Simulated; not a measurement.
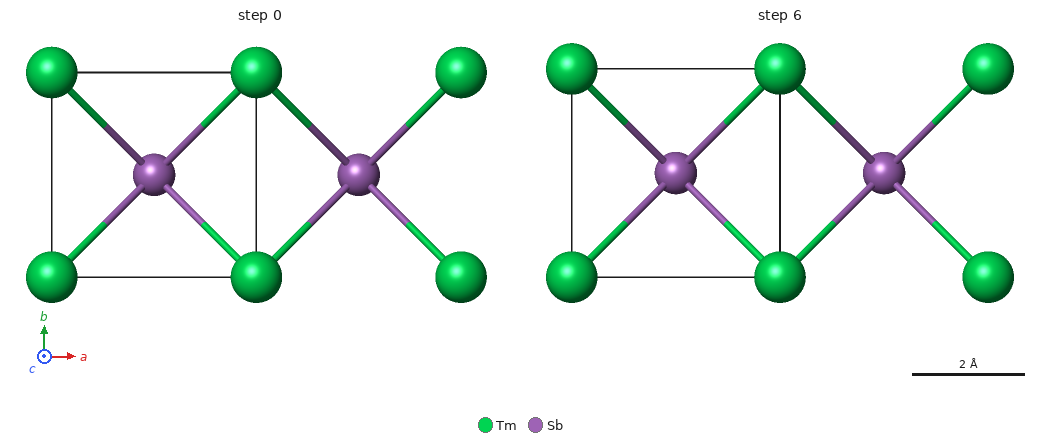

The structure of a crystal of TmSb (a generated structure, set up in Pm-3m) before (left) and after (right) a relaxation, at one scale.

Style: ball-and-stick. Shown: the cell of the calculation, repeated 2 × 1 × 1 with one cell outlined, along the c axis.

Computed with DFT PBE, scalar-relativistic, plane waves, PAW; 4f electrons in the core of a trivalent norm-conserving potential.

Input
```yaml
crystal:
  lattice:
    - [3.68399297, 0.0, 0.0]
    - [0.0, 3.68399297, 0.0]
    - [0.0, 0.0, 3.68399297]
  atoms:
    - { symbol: Tm, position: [0.0, 0.0, 0.0] }
    - { symbol: Sb, position: [0.5, 0.5, 0.5] }
basis:
  ecutwfc: 690
kpoints:
  mp_grid: { grid: [16, 16, 16] }
hamiltonian:
  xc: pbe
  pseudopotentials:
    kind: paw
    paw: { Tm: "pseudopotentials/pbe/nc/lanthanide_3plus/Tm.nc.paw" }
scf:
  occupations: { method: gaussian, width: 0.1 }
output:
  forces: true
  stress: true
  eigenvalues: true
relax:
  adjacent_minimum: "off"
  f_tol: 0.01
  max_steps: 80
  cell: { stress_tol: 0.05 }
```

Command:
```bash
dft run input.yaml --threads 1 --pin off --max-ram 2560MiB --backend cpu --events-out ev --progress --plain --runs-dir out
```

### Summarise the run.

The atoms keep their places relative to the cell (all moves are under 0.005 Å). Cell: a = b = c 3.684 → 3.748 Å (+1.7 %). Volume +5.3 %. Near-neighbour distances that change, for instance: Tm1–Sb2 3.190 → 3.246 Å. The space group stays Pm-3m (No. 221). The energy falls by 15.2 meV per atom in 4 accepted moves (6 points after the start). All forces vanish by symmetry, so only the cell relaxes. The pressure goes from 3.82 to 0.01 GPa. At 2 points the geometry stayed and the basis and grid were re-selected for the new cell (energy shift of 2.0 meV per atom at most each time). Cost: 5.9 min on 1 thread of Intel(R) Xeon(R) Processor @ 2.50GHz (Skylake/Cascade Lake), with other jobs on the host, peak memory 0.56 GiB.
